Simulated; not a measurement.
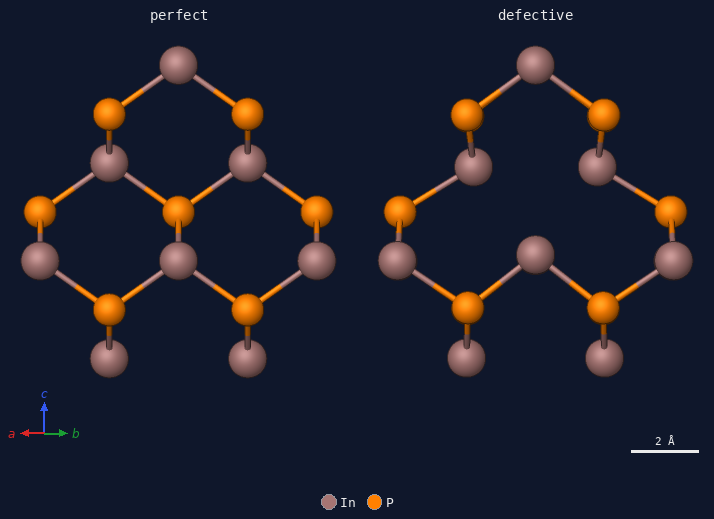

Left: perfect InP. Right: the same region with one point defect, after relaxing the atoms in a supercell of 64 sites. The picture is a ball-and-stick view of the atoms within 5.4 Å of one point, in a slice 5.0 Å thick across the line of sight, seen along [110].

Method: DFT, PBEsol, PAW, plane waves. Set-up: plane-wave cutoff 420 eV; k-point mesh 1 × 1 × 1; mesh shifted by (0.25, 0.25, 0.25); collinear spin. Fermi-Dirac smearing of 0.01 eV. The axes drawn are those of the host's conventional cell.

> What kind of defect was made?

A phosphorus atom is taken out (a vacancy).

The charge state of the cell is 0.

> What does the relaxation do around it?

Around the empty P site the host had 4 In at 2.55 Å; after relaxation the nearest atoms are 4 In at 2.28 to 2.31 Å. Of the host's atoms, an indium atom moves furthest from its site, by 0.27 Å. The cell's net moment is 1.00 μB.

Run time: the PBEsol relaxation behind this (63 atoms in its input) took 10 s of wall time on one NVIDIA GB300 GPU, with 8 threads of Arm Neoverse V2. The machine was shared, and the program was a development build.
